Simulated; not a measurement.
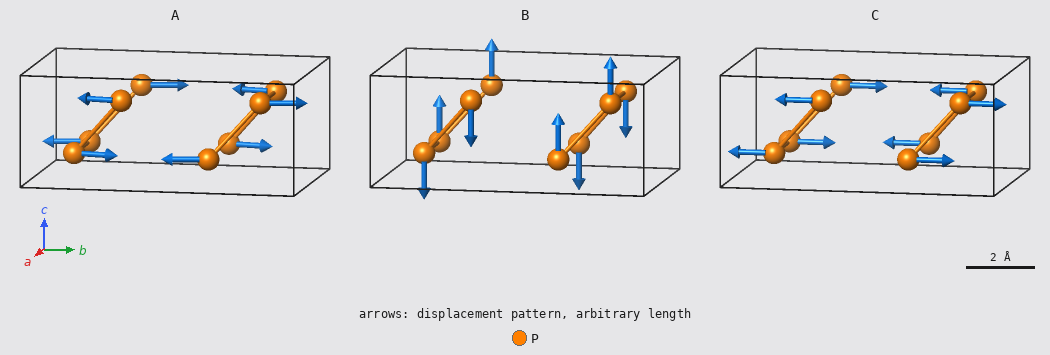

Modes of a crystal of P (a generated structure), space group Cmcm (No. 63), at the zone centre. Displacements are drawn as blue arrows; their common scale and sign are arbitrary. Style: ball-and-stick. Shown: the conventional cell (2 times the calculation's cell), slightly off an axis. Lengths and directions refer to the drawn axes.

Theory: DFT PBE, scalar-relativistic, plane waves, PAW.

The frequencies depend somewhat on the k-mesh and the smearing.

> Which are infrared-active and which Raman-active?

A is B₁g, Raman-active by symmetry (396 cm⁻¹). B is A_u, silent by symmetry (neither infrared- nor Raman-active) (137 cm⁻¹). C is B₃u, infrared-active by symmetry (118 cm⁻¹). The crystal has a centre of inversion, so no mode is both. In a metal the free carriers screen the infrared response.

Timing: the PBE phonon run behind this took 8.4 min on one thread of Intel Xeon 6975P-C (Granite Rapids), with a peak memory of 1.4 GiB. The host was shared, and the program was a development build.
